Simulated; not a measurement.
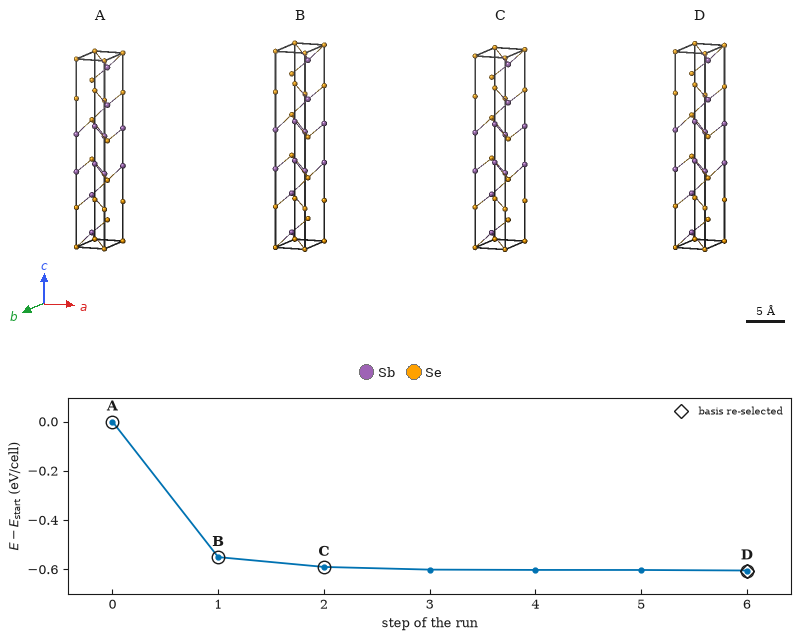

Frames of a relaxation of a crystal of Sb2Se3 (built on the tetradymite type), marked on the history of the run. A ball-and-stick model of the conventional cell (3 times the calculation's cell), seen from a free direction. Lengths and directions refer to the drawn axes.

Method: DFT, PBE-D3(BJ), plane waves, PAW. (plane-wave cutoff 420 eV; k-point mesh 8 × 8 × 8; occupations fermi dirac; smearing width 0.02 eV; no spin polarisation; cell and atoms relaxed; force threshold 0.005 eV/Å)

Q: Describe the path.

A: The largest moves relative to the cell, 0.035 Å, are those of Se atoms. By element the largest moves are Se 0.035 Å, Sb 0.007 Å. The drawn cell changes as follows: a = b 3.812 → 4.026 Å (+5.6 %), c 26.955 → 28.060 Å (+4.1 %); the volume changes by +16.1 %. Near-neighbour distances that change, for instance: Sb–Se 2.841 → 2.979 Å, Sb–Se 2.679 → 2.800 Å. The space group stays R-3m (No. 166). Over 5 accepted moves (6 points after the start) the energy falls by 0.605 eV per cell of the calculation. Largest force component: 0.95 eV/Å at the start, 0.0043 eV/Å at the end. The pressure goes from 12.64 to 0.02 GPa. At 1 point the geometry stayed and the basis and grid were re-selected for the new cell (energy shift of 2.1 meV per cell of the calculation at most each time). Energy changes below include the shifts from bases selected anew. From step 0 to 1: Se atoms move most (0.07 Å), volume +14.7 %, energy −0.550 eV per cell of the calculation. From step 1 to 2: Se atoms move most (0.09 Å), volume +1.3 %, energy −39.9 meV per cell of the calculation. From step 2 to 6: volume −0.2 %, energy −14.5 meV per cell of the calculation.

```
step  E − E(0), meV/atom  largest force component, eV/Å  pressure, GPa  volume, Å³/atom                      note
   0                0.00                         0.9539          12.64           22.619                          
   1             -110.04                         0.5785          -0.80           25.952                          
   2             -118.02                         0.0578          -0.17           26.303                          
   3             -120.20                         0.0269          -0.02           26.177                          
   4             -120.45                         0.0186           0.05           26.196                          
   5             -120.49                         0.0037           0.03           26.253                          
   6             -120.91                         0.0043           0.02           26.253  same geometry, new basis
```

The PBE-D3(BJ) relaxation behind this (5 atoms in its input) took 26 s of wall time on 4 threads of Intel Xeon Platinum 8488C (Sapphire Rapids), with a peak memory of 0.7 GiB. Launch command: `dft run input.yaml --threads 4 --pin off --max-ram 7372MiB --backend cpu --events-out ev --progress --plain --runs-dir out`. The host was shared with other jobs. The program was a development build.
